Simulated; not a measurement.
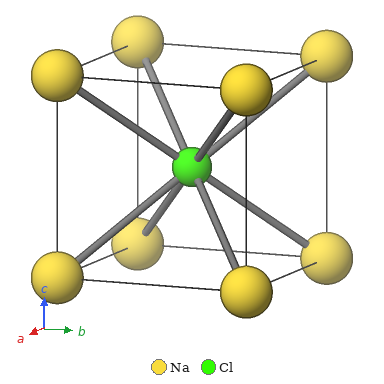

System: NaCl, space group Pm-3m (No. 221) (cell built by us, not taken from a database). The picture shows the conventional cell.

Input of the run:
```
crystal:
  lattice:
    - [3.295, 0.0, 0.0]
    - [0.0, 3.295, 0.0]
    - [0.0, 0.0, 3.295]
  atoms:
    - { symbol: Na, position: [0.0, 0.0, 0.0] }
    - { symbol: Cl, position: [0.5, 0.5, 0.5] }
basis:
  ecutwfc: 420
kpoints:
  mp_grid: { grid: [8, 8, 8] }
hamiltonian:
  xc: lda
scf:
  occupations: { method: fixed }
output:
  eigenvalues: true
phonons:
  method: dfpt
  dielectric: true
  rigid_motions: translations
  eigenvectors: true
```

Command:
```bash
dft run input.yaml --threads 1 --pin off --max-ram 1228MiB --backend cpu --events-out ev --progress --plain --runs-dir out
```

Calculation: optical phonons of an insulator on the approach to the zone centre along x, y and z with the field of polar modes, imaginary frequencies are negative; plane waves with PAW datasets. Level: LDA, no spin polarisation.

wave cutoff 420 eV; k mesh 8×8×8; occupations fixed; pressure 2.7 GPa.

Predict the polar optical modes, transverse and longitudinal, approaching the zone centre along x.

The transverse (TO, twofold) lines lie at 145.3 and the longitudinal (LO) ones at 255.4 cm⁻¹, the same along x, y and z by the cubic symmetry.

| at | frequency (cm⁻¹) | degeneracy | dipole strength ((D/Å)²/amu) |
| --- | --- | --- | --- |
| x | 145.3 | 2 | 4.36 |
| x | 255.4 | 1 | 2.18 |

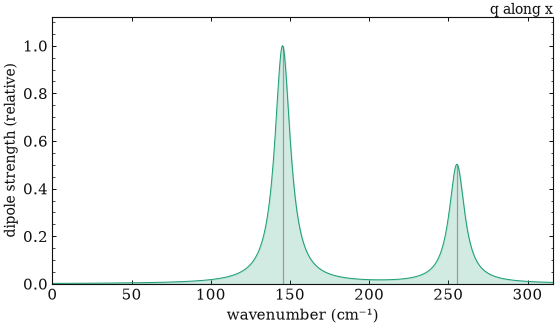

Lines are broadened by Lorentzians of 12 cm⁻¹ full width; the spectrum is scaled to its strongest line.

The LDA phonon run behind this took 9.7 s of wall time on one thread (processor not recorded). The program was a development build.
